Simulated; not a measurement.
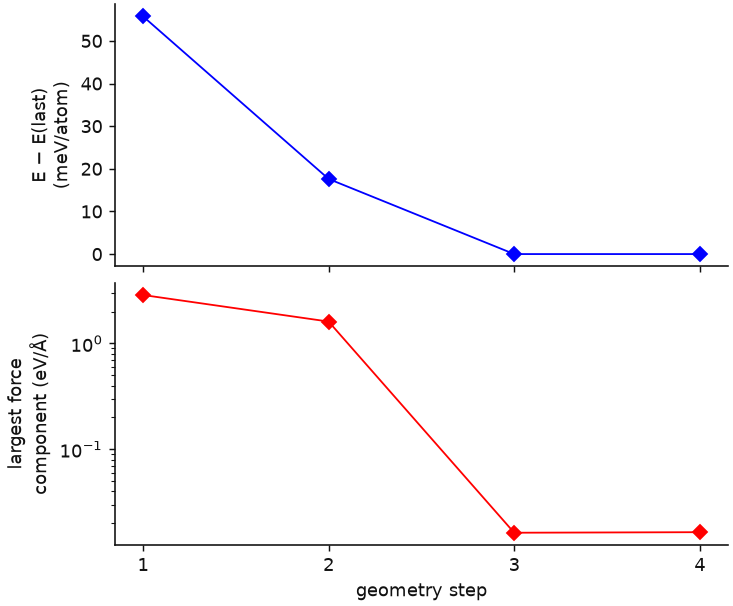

History of a geometry optimisation. YbB6 (Pm-3m, 7 atoms in the cell); the program, DFT PBE, scalar-relativistic, plane waves, PAW; cutoff 420 eV, 8×8×8 k-mesh, Gaussian smearing of 0.05 eV. Only the atoms move.

The optimisation met its thresholds at geometry 4, counting the start as the first. The energy fell by about 56 meV/atom from the first step to the last. The largest force component goes from about 2.9 eV/Å at the start to 0.016 eV/Å at the end.

Time and hardware: the PBE relaxation behind this (7 atoms in its input) needed 6.5 s of wall time on 8 threads of Arm Neoverse N1, with a peak memory of 0.53 GiB. The host was shared, and the program was a development build.
